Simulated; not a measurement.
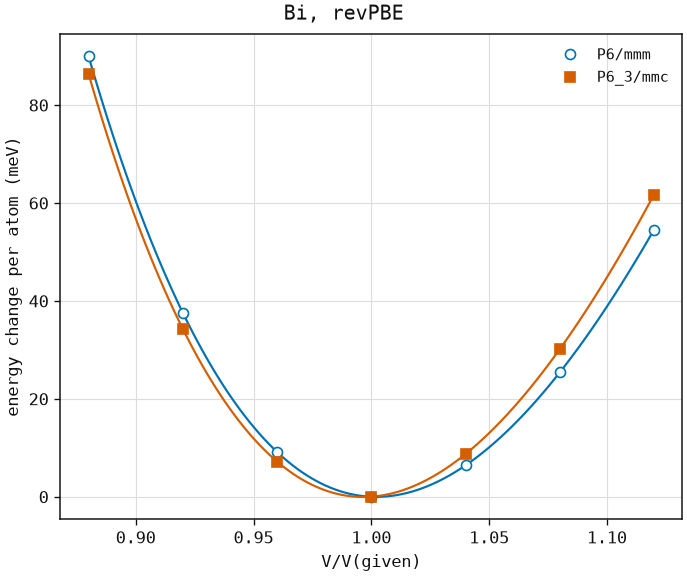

The plot gives the computed energy change per atom against V/V(given), with one curve for each structure, for Bi. Each energy curve has its own zero, so the curves don't rank the structures.

Calculation: plane-wave DFT, scalar-relativistic PAW made under PBE with cores redone for the functional, no dispersion; the given relaxed cell is scaled uniformly, energy at zero smearing counts from the unscaled cell, pressure at the given Fermi-Dirac smearing is positive in compression. Level: revPBE, no spin polarisation.

```csv
setting,value
wave cutoff,420 eV
smearing width,0.1 eV
```

Settings that differ: P6/mmm: k mesh 7×7×11; P6_3/mmc: k mesh 12×12×6; V(given) differs: P6/mmm 32.68 Å³/atom, P6_3/mmc 32.27 Å³/atom.

### Order the curves by fitted bulk modulus, smallest first.

P6/mmm 47.0, P6_3/mmc 49.9 GPa.

Cost: 14 timed runs behind this (revPBE equation of state) took 1.3 to 3.6 s of wall time each (median 2.3 s), on 2 threads of Intel Xeon 6975P-C (Granite Rapids) or Intel Xeon Platinum 8488C (Sapphire Rapids). Shared hosts; development build.
